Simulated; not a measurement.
## Two runs on Al

System: Al (Pm-3m, 1 atom in the cell).
Method of run A: DFT, PBEsol, plane waves (420 eV) with PAW, scalar-relativistic, no spin polarisation.

Text and figures count atoms from 1; the logs count them from 0 in places.

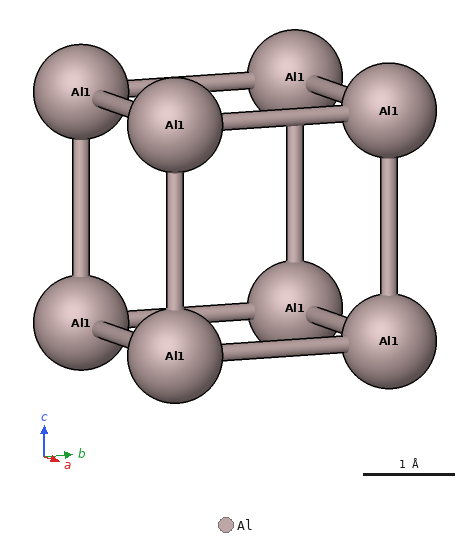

The input geometry (ball-and-stick view of the cell of the calculation, seen slightly off an axis; atoms are numbered from 1 in the order of the input). Near neighbours in the crystal (not all of them lie inside the picture): Al has 6 Al at 2.59 Å.

Input, run A:
```yaml
crystal:
  lattice:
    - [2.5882847363, 0.0, 0.0]
    - [0.0, 2.5882847363, 0.0]
    - [0.0, 0.0, 2.5882847363]
  atoms:
    - { symbol: Al, position: [0.0, 0.0, 0.0] }
hamiltonian:
  xc: pbesol
  pseudopotentials:
    kind: paw
    paw:
      Al: "pseudopotentials/Al.paw"
basis:
  ecutwfc: 420
  fft_grid_basis: typed
kpoints:
  mp_grid: { grid: [13, 13, 13], shift: [0, 0, 0] }
magnetization:
  spin_polarized: false
scf:
  occupations: { method: fermi_dirac, width: 0.1 }
  lower_state_search: "off"
output:
  stress: true
```

Hardware: 2 threads of an x86-64 CPU, shared host.

Output, shortened to warnings, some set-up lines, iterations and results (run A):
```
Warning: [file] the record states the generating functional pbe (its physics header spells it `PBE`), which answers neither for hamiltonian.xc's functional nor for the pbesol family's — results may be inconsistent (PPs are generated against a specific XC)
Basis set: ecut = 420 eV, 341 PW (Γ)
Symmetry: 48 space group operations
k-points: 84 of 2197
Initial density: superposition of atomic densities (neutral atoms: chi_scale 0, normalization atom), corrected by the library's trained network
[...]
SCF iter   1: F=—  HF=-524.081604 eV  |F-HF|=—  |Δ(HF+E_count)|=         —  Δρ=1.80e-3  dr2=7.56e-4  ethr=1.77e-3  ⟨swp⟩=4.8  Hψ=4483  notcnv=0
SCF iter   2: F=—  HF=-524.081387 eV  |F-HF|=—  |Δ(HF+E_count)|=   2.17e-4  Δρ=8.08e-4  dr2=1.46e-4  ethr=2.52e-5  ⟨swp⟩=1.0  Hψ=1176  notcnv=0
SCF iter   3: F=—  HF=-524.081345 eV  |F-HF|=—  |Δ(HF+E_count)|=   4.16e-5  Δρ=4.60e-5  dr2=2.35e-7  ethr=4.88e-6  ⟨swp⟩=2.0  Hψ=644  notcnv=0
SCF iter   4: F=—  HF=-524.081345 eV  |F-HF|=—  |Δ(HF+E_count)|=   3.44e-7  Δρ=9.19e-6  dr2=1.82e-8  ethr=7.84e-9  ⟨swp⟩=2.0  Hψ=656  notcnv=0
SCF iter   5: F=-524.081345 eV  HF=-524.081345 eV  |F-HF|=6.62e-11  |Δ(HF+E_count)|=   3.93e-9  Δρ=1.07e-6  dr2=2.43e-10  ethr=6.08e-10  ⟨swp⟩=1.6  Hψ=596  notcnv=0
SCF iter   6: F=-524.081345 eV  HF=-524.081345 eV  |F-HF|=0.00e0  |Δ(HF+E_count)|=  3.43e-11  Δρ=5.81e-8  dr2=5.63e-13  ethr=8.10e-12  ⟨swp⟩=1.0  Hψ=1388  notcnv=0
SCF 1 converged in 6 iterations: F = -524.081345 eV  dr2 = 5.63e-13
SCF converged after 6 iterations
Free energy (F): -524.081345 eV
Harris-Foulkes:  -524.081345 eV  (|F-HF|=0.00e0)
Internal energy: -524.065310 eV  (E = F + TS)
E sigma→0 (E₀):  -524.073328 eV
Entropy (-TS):   -0.016035 eV (-16.035 meV/atom)
Fermi energy:    6.928916 eV
--- Per-component energies (eV) ---
  E_band       = 8.703109
  E_kinetic    = 22.863350
  E_local      = 6.708326  (includes V_loc(G=0)·N_el)
  E_nonlocal   = 11.359207
  E_hartree    = 0.311889
  E_xc         = -39.280862
  E_vxc        = -28.952661  (∫ρ·V_xc dr)
  E_paw        = -455.013851  (= ΣΔE_a)
  E_vpaw       = -3.898889  (= ΣTr[D̂ρ^β])
  E_aug_tail   = -0.000003  (compensation charges beyond the density's cutoff)
  E_ewald      = -71.032506
  E_core_change = 0.019139  (= ΣΔE_core)
  E_smearing   = -0.016035  (= −TS)
  E_closure    = 0.000000  (closes the sum)
  Σ components = -524.081345   (vs F -524.081345, Δ=0.00e0)
--- Stress (GPa, compression-positive) ---
       10.273895       0.000000      -0.000000
       -0.000000      10.273895      -0.000000
       -0.000000      -0.000000      10.273895
  P = ⅓ Tr σ = 10.2739 GPa (102.739 kbar)
```

The input of run B differs as follows (lines with − go, lines with + come):
```diff
-    - [2.5882847363, 0.0, 0.0]
-    - [0.0, 2.5882847363, 0.0]
-    - [0.0, 0.0, 2.5882847363]
+    - [2.6644540696, 0.0, 0.0]
+    - [0.0, 2.6644540696, 0.0]
+    - [0.0, 0.0, 2.6644540696]
```

How does run B compare with run A?

With the same functional and potentials, run B lies 61.4 meV per atom lower. The pressure goes from 10.27 to 2.73 GPa. The volume per atom goes from 17.34 to 18.92 Å³. The number of SCF iterations is the same. The plane waves at Γ go from 341 to 365.

Output, shortened to warnings, some set-up lines, iterations and results (run B):
```
Warning: [file] the record states the generating functional pbe (its physics header spells it `PBE`), which answers neither for hamiltonian.xc's functional nor for the pbesol family's — results may be inconsistent (PPs are generated against a specific XC)
Basis set: ecut = 420 eV, 365 PW (Γ)
Symmetry: 48 space group operations
k-points: 84 of 2197
Initial density: superposition of atomic densities (neutral atoms: chi_scale 0, normalization atom), corrected by the library's trained network
[...]
SCF iter   1: F=—  HF=-524.143157 eV  |F-HF|=—  |Δ(HF+E_count)|=         —  Δρ=2.16e-3  dr2=1.29e-3  ethr=1.77e-3  ⟨swp⟩=4.8  Hψ=4544  notcnv=0
SCF iter   2: F=—  HF=-524.142805 eV  |F-HF|=—  |Δ(HF+E_count)|=   3.51e-4  Δρ=9.67e-4  dr2=2.52e-4  ethr=4.31e-5  ⟨swp⟩=1.0  Hψ=1176  notcnv=0
SCF iter   3: F=—  HF=-524.142735 eV  |F-HF|=—  |Δ(HF+E_count)|=   6.99e-5  Δρ=4.99e-5  dr2=3.73e-7  ethr=8.40e-6  ⟨swp⟩=2.0  Hψ=643  notcnv=0
SCF iter   4: F=—  HF=-524.142735 eV  |F-HF|=—  |Δ(HF+E_count)|=   1.82e-7  Δρ=1.06e-5  dr2=2.96e-8  ethr=1.24e-8  ⟨swp⟩=2.0  Hψ=654  notcnv=0
SCF iter   5: F=-524.142735 eV  HF=-524.142735 eV  |F-HF|=1.15e-10  |Δ(HF+E_count)|=   6.65e-9  Δρ=1.27e-6  dr2=4.19e-10  ethr=9.87e-10  ⟨swp⟩=1.3  Hψ=555  notcnv=0
SCF iter   6: F=-524.142735 eV  HF=-524.142735 eV  |F-HF|=1.14e-13  |Δ(HF+E_count)|=  3.42e-11  Δρ=6.90e-8  dr2=6.79e-13  ethr=1.40e-11  ⟨swp⟩=1.1  Hψ=1392  notcnv=0
SCF 1 converged in 6 iterations: F = -524.142735 eV  dr2 = 6.79e-13
SCF converged after 6 iterations
Free energy (F): -524.142735 eV
Harris-Foulkes:  -524.142735 eV  (|F-HF|=1.14e-13)
Internal energy: -524.125212 eV  (E = F + TS)
E sigma→0 (E₀):  -524.133974 eV
Entropy (-TS):   -0.017523 eV (-17.523 meV/atom)
Fermi energy:    6.106099 eV
--- Per-component energies (eV) ---
  E_band       = 6.798982
  E_kinetic    = 21.708723
  E_local      = 5.296110  (includes V_loc(G=0)·N_el)
  E_nonlocal   = 11.063717
  E_hartree    = 0.372212
  E_xc         = -38.741252
  E_vxc        = -28.268800  (∫ρ·V_xc dr)
  E_paw        = -454.841975  (= ΣΔE_a)
  E_vpaw       = -3.745191  (= ΣTr[D̂ρ^β])
  E_aug_tail   = -0.000002  (compensation charges beyond the density's cutoff)
  E_ewald      = -69.001884
  E_core_change = 0.019139  (= ΣΔE_core)
  E_smearing   = -0.017523  (= −TS)
  E_closure    = 0.000000  (closes the sum)
  Σ components = -524.142735   (vs F -524.142735, Δ=0.00e0)
--- Stress (GPa, compression-positive) ---
        2.732972      -0.000000       0.000000
       -0.000000       2.732972       0.000000
        0.000000       0.000000       2.732972
  P = ⅓ Tr σ = 2.7330 GPa (27.330 kbar)
```

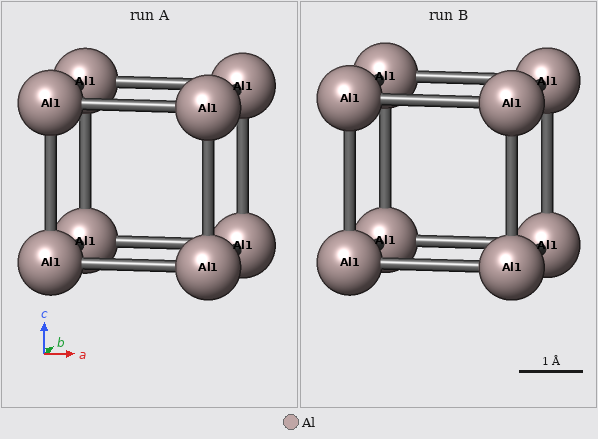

The two input geometries at one scale (ball-and-stick view of the cell of the calculation, seen slightly off an axis). The atoms keep their places relative to the cell (all moves are under 0.005 Å). The drawn cell changes as follows: a = b = c 2.588 → 2.664 Å (+2.9 %); the volume changes by +9.1 %. Among the contacts that change: Al1–Al1 2.588 → 2.664 Å.

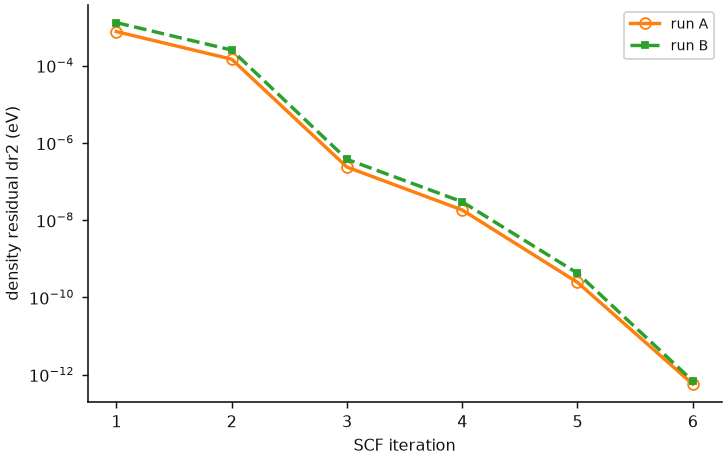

Convergence of the two runs: density residual dr2 against the SCF iteration. Run A takes 6 iterations in all, and run B takes 6.

The two runs side by side:

| quantity | run A | run B |
| --- | --- | --- |
| outcome | converged | converged |
| free energy per atom (eV) | −524.0813 | −524.1427 |
| energy per atom, smearing taken to zero (eV) | −524.0733 | −524.1340 |
| pressure (GPa) | 10.27 | 2.73 |
| volume per atom (Å³) | 17.34 | 18.92 |
| SCF iterations | 6 | 6 |
| irreducible k-points | 84 | 84 |
| plane waves at Γ | 341 | 365 |
| wall time (shared host) | 0.54 s | 0.58 s |

For both runs: Warnings: the PAW datasets were made with another functional. For run A: The cell is under a pressure of 10.3 GPa at this level, so it is not at its volume of zero pressure.
